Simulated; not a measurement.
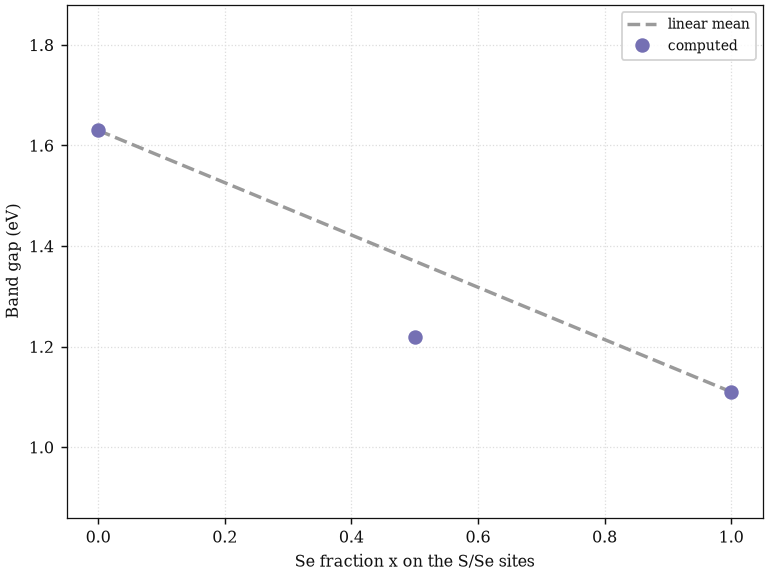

Band gap against composition for ordered alloys between CdS (x = 0) and CdSe (x = 1) on the wurtzite lattice, each cell relaxed with r2SCAN. Gaps are the smallest over the k points computed, and direct or indirect in the zone of each ordered cell. Method: r2SCAN, built-in PAW set, no spin polarisation, no spin-orbit coupling.

Question: How large is the bowing?

Answer: With b = (linear mean − gap)/[x(1 − x)], the cells give 0.6 eV for Cd2SeS (P3m1).

```csv
cell,x,atoms,space group,volume (Å³/atom),gap (eV),kind
CdS,0.00,4,P6_3mc,25.41,1.63,direct
Cd2SeS,0.50,4,P3m1,27.11,1.22,direct
CdSe,1.00,4,P6_3mc,28.87,1.11,direct
```

The end compounds differ by 4.3 % in lattice parameter (cube root of the volume). Small ordered cells aren't random alloys; their gaps depend on the ordering. The PAW data sets were made with another functional. LDA, GGA and most meta-GGA functionals understate gaps. Cd2SeS and CdSe: spin-orbit coupling is left out, which matters for Se. Cd2SeS: the cell was built by a generator and needn't be a form met in nature.

Time and hardware: 3 timed runs behind this (r2SCAN single point; inputs of 4 atoms) took 14 to 41 s of wall time each, on 2 to 4 threads of various Arm Neoverse and Intel Xeon processors. The hosts were shared, and the program was a development build.
